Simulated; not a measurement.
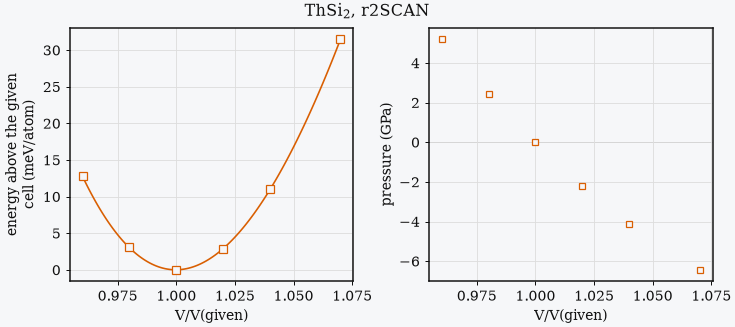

Plotted: energy above the given cell and pressure against V/V(given) for ThSi₂, space group P6/mmm (No. 191) (cell built by us, not taken from a database).

Cell as given: a = 4.112 Å, b = 4.112 Å, c = 4.181 Å, α = 90.00°, β = 90.00°, γ = 120.00°; 3 atoms.

Calculation: plane-wave density functional theory, PAW datasets, Gaussian smearing 0.05 eV: equation of state, the given cell scaled in volume with shape and atoms relaxed at each volume (as far as symmetry leaves them free); third-order Birch-Murnaghan fit. Level: r2SCAN, no spin polarisation.

PAW set soft_2; wave cutoff 500 eV; k mesh 10×10×8.

V(given) is 20.41 Å³/atom.

### Give the fitted equation-of-state parameters.

A third-order Birch–Murnaghan fit gives V0 = 20.40 Å³/atom, B0 = 116 GPa and B′ = 5.5.

### Read off the course of the pressure.

It falls from 5.2 GPa at V/V(given) 0.96 to −6.4 GPa at 1.07, and changes sign near 1.00.

### Is there a gap?

No, the levels on the k mesh show a metal at every point.

Wall-clock times with 3 atoms in the input, where recorded: r2SCAN fixed-volume relaxation (5 runs), 7 to 12 s each; r2SCAN single point, 15 s. They ran on 4 threads of Arm Neoverse V1. Each time covers all that its run computed. The hosts were shared with other jobs. The program was a development build.
